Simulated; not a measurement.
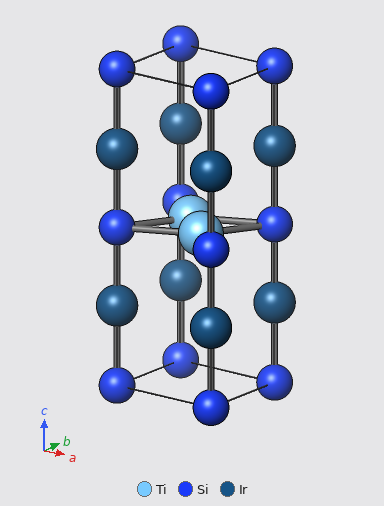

A ball-and-stick rendering, viewed slightly off an axis. The conventional unit cell is drawn as a box. Cell: a = 4.39 Å, b = 4.39 Å, c = 8.89 Å, α = 90.00°, β = 90.00°, γ = 120.00°.

It goes back to a random cell made by a generator, so it need not be a real form of the compound. Earlier steps of the study, as a rule a relaxation of our own, may have changed the cell and positions, so they can lie some per cent off the listed ones. An electronic-structure calculation with the program was run on it.

**What structure is drawn here?**

The material is TiSiIr. The atoms follow space group P6/mmm (No. 191); the Bravais lattice is primitive hexagonal. In the cell are 2 Ti, 2 Si, 2 Ir, which makes 2 formula units. Each Ti has three Ti and three Si (about 2.5 Å to Ti, 2.5 Å to Si). The neighbours of Ir are two Si in a linear arrangement at about 2.2 Å. Si takes two kinds of site: 1b with six Ti and two Ir (about 2.5 Å to Ti, 2.2 Å to Ir); 1a with two Ir in a linear arrangement at about 2.2 Å. The bonds build a three-dimensional framework.

Setup: DFT PBE, scalar-relativistic, plane waves, PAW; E_cut = 420 eV, k-grid 12×12×4, Gaussian smearing of 0.1 eV, no spin polarisation.

**What does the calculation say: metal or gapped?**

No gap: in this calculation bands cross the Fermi level.

**What are the atomic charges by Bader's partition?**

Ti +0.93 e; Si -0.23 to +1.02 e; Ir -1.33 e.

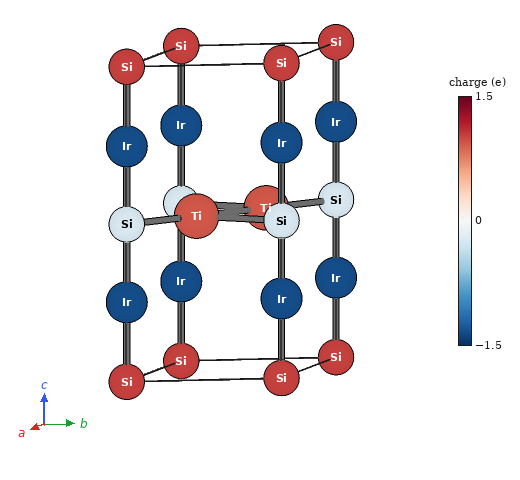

The atoms coloured by those charges. The run's cell of 6 atoms is drawn.

**Does this geometry sit at a stationary point of the energy?**

Yes. All forces vanish to within 0.01 eV/Å. The pressure is 0.0 GPa, close to zero.

A run of the PBE single point behind this (6 atoms in its input) needed 2.2 min on one thread of Arm Neoverse V1, with a peak memory of 0.77 GiB. The command was `dft run input.yaml --threads 1 --pin off --max-ram 2560MiB --backend cpu --events-out ev --progress --plain --runs-dir out`. The host was shared, and the program was a development build.
